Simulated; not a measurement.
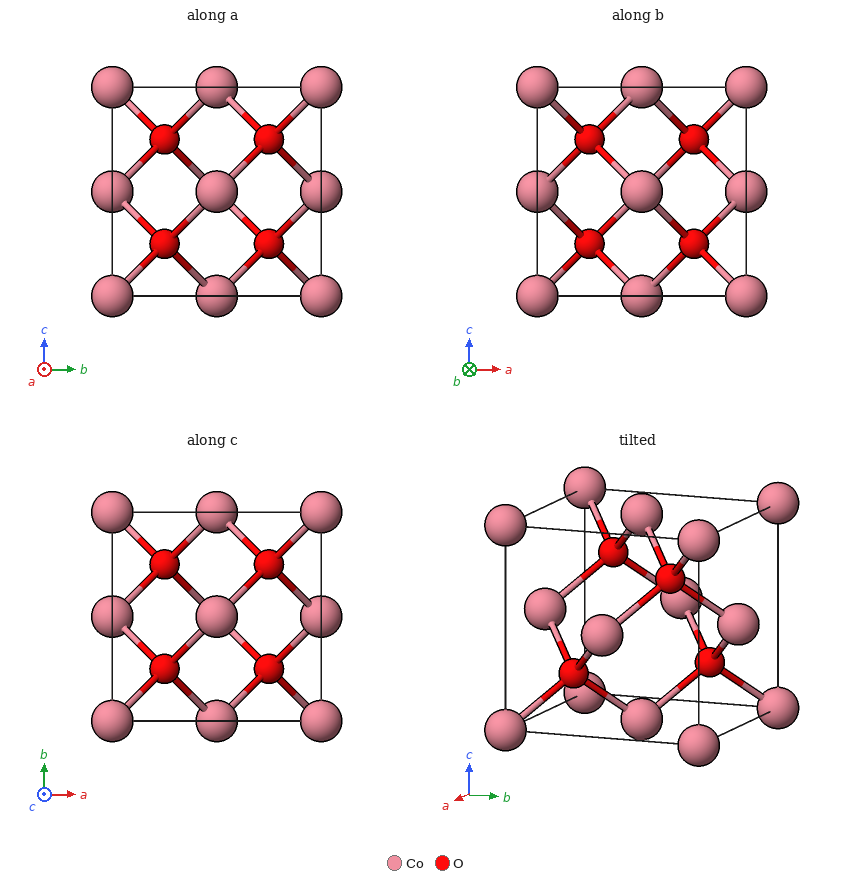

Figure: ball-and-stick view along the a axis, along the b axis, along the c axis and slightly off an axis. Lines trace the edges of the conventional unit cell.

Lattice parameters: a = 4.543 Å, b = 4.543 Å, c = 4.543 Å, α = 90.00°, β = 90.00°, γ = 90.00°. Put a along x and b in the xy plane.

Q: Reconstruct the structure as a POSCAR file.

A:
```
Co O
1.0
     4.543    0.000    0.000
     0.000    4.543    0.000
     0.000    0.000    4.543
Co O
4 4
Direct
  0.0000 0.0000 0.0000
  0.0000 0.5000 0.5000
  0.5000 0.0000 0.5000
  0.5000 0.5000 0.0000
  0.2500 0.2500 0.7500
  0.2500 0.7500 0.2500
  0.7500 0.2500 0.2500
  0.7500 0.7500 0.7500
```

The model was built from a structure type filled with these elements by a generator (whether the compound takes this form wasn't checked). Earlier steps of the study, as a rule a relaxation of our own, may have changed the cell and positions, so they can lie some per cent off the listed ones. It was run through an electronic-structure code as a DFT input.

Timing: the r2SCAN single point behind this (4 atoms in its input) took 42 s (wall time) on 2 threads of Arm Neoverse V2, with a peak memory of 0.66 GiB. The host was shared, and the program was a development build.
